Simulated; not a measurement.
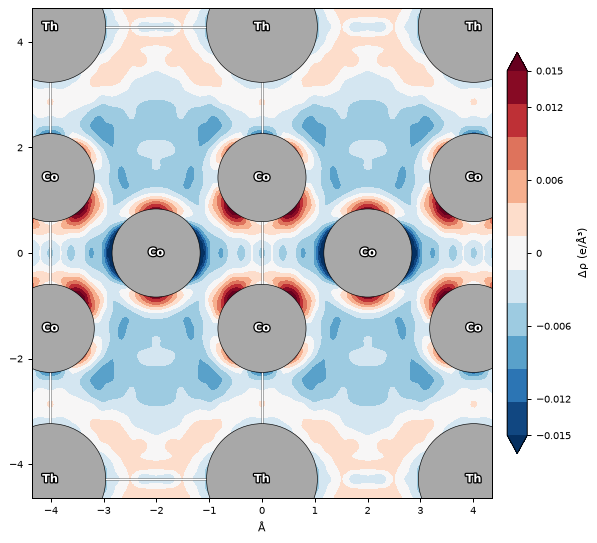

ThCo5. Difference of the valence pseudo-densities of two functionals at the same geometry, on the (110) plane of the calculation cell: PBE less r2SCAN.

Both computed with an electronic-structure code (plane waves, PAW), on the same k-point mesh. Grey discs cover the atomic cores.

```
Th Co
1.0
     4.94640    0.00000    0.00000
    -2.47320    4.28371    0.00000
     0.00000    0.00000    4.01223
Th Co
1 5
Cartesian
  0.0000 0.0000 0.0000
  0.0000 2.8558 0.0000
  2.4732 1.4279 0.0000
  2.4732 0.0000 2.0061
  1.2366 2.1419 2.0061
  -1.2366 2.1419 2.0061
```

> What does the difference map show?

Against r2SCAN, PBE gives less density in the space between the atoms (−0.003 e/Å³ on average).

Cost: of two timed runs behind this (inputs of 6 atoms), the shorter took 49 s of wall time and the longer 53 s, on 4 threads of Arm Neoverse V2. Of these: r2SCAN single point, 49 s. The hosts were shared, and the program was a development build.
